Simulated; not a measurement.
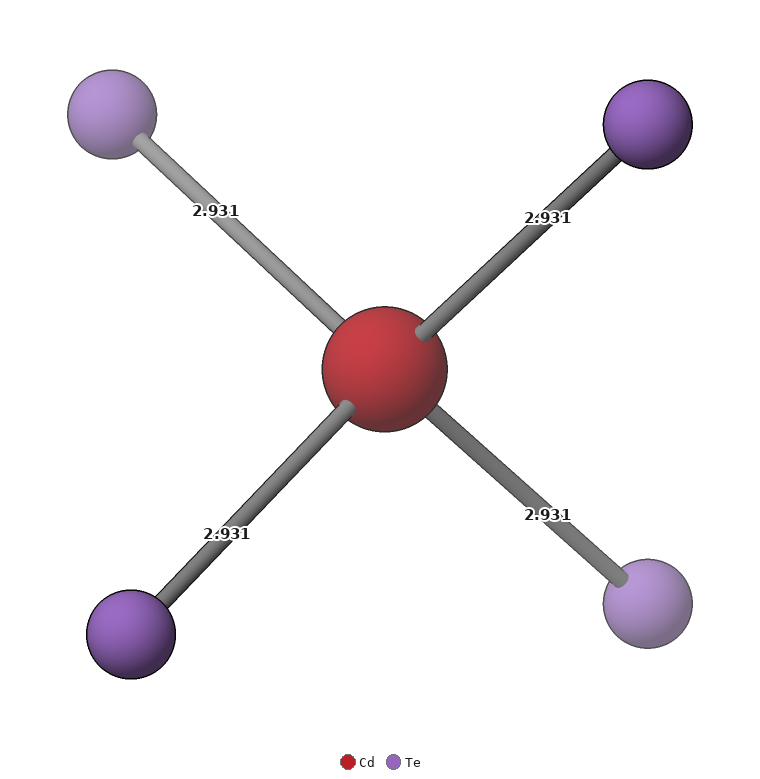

The surroundings of site Cd1 (at 0.000, 0.000, 0.000) in CdTe (P4/nmm, No. 129), with bond lengths in Å.

Origin of the cell: coordinates from a relaxation with the program, DFT PBE, scalar-relativistic, plane waves, PAW; the starting structure was generated, so it need not be a known form of this composition.

```
CELL_PARAMETERS angstrom
4.70228 0.00000 0.00000
0.00000 4.70228 0.00000
0.00000 0.00000 6.49345
ATOMIC_POSITIONS crystal
Cd 0.00000 0.00000 0.00000
Cd 0.50000 0.50000 0.00000
Te 0.50000 0.00000 0.73053
Te 0.00000 0.50000 0.26947
```

Bond valence s = exp((R0 − d)/b), R0 fitted to published crystal structures with b = 0.37 Å; R0 in Å: Cd2+–Te 2.556.

Calculate the bond-valence sum of Cd1 from the bonds drawn.

Answer. 4 × 0.363 = 1.45 v.u., against a formal valence of 2: underbonded (bonds long for this ion) by 0.55.

And over the whole structure?

Answer.
```json
{"site": "Cd1", "x, y, z": "0.000, 0.000, 0.000", "formal valence": "+2", "bond-valence sum": "1.45", "difference": "-0.55"}
{"site": "Te1", "x, y, z": "0.500, 0.000, 0.731", "formal valence": "−2", "bond-valence sum": "1.45", "difference": "-0.55"}
```

These sums include all anions within 5 Å. The global instability index (root mean square of the differences over all atoms) is 0.55 v.u.: above 0.2, which by the usual rule of thumb marks a strained structure. Cells relaxed with PBE tend to have slightly long bonds, which lowers the sums.

Run time: the PBE cell relaxation behind this (4 atoms in its input) took 22 s on one thread of Arm Neoverse V2, with a peak memory of 0.46 GiB. The command was `dft run input.yaml --threads 1 --pin off --max-ram 2048MiB --backend cpu --events-out ev --progress --plain --runs-dir out`. The host was shared, so the time is rough. The program was a development build.
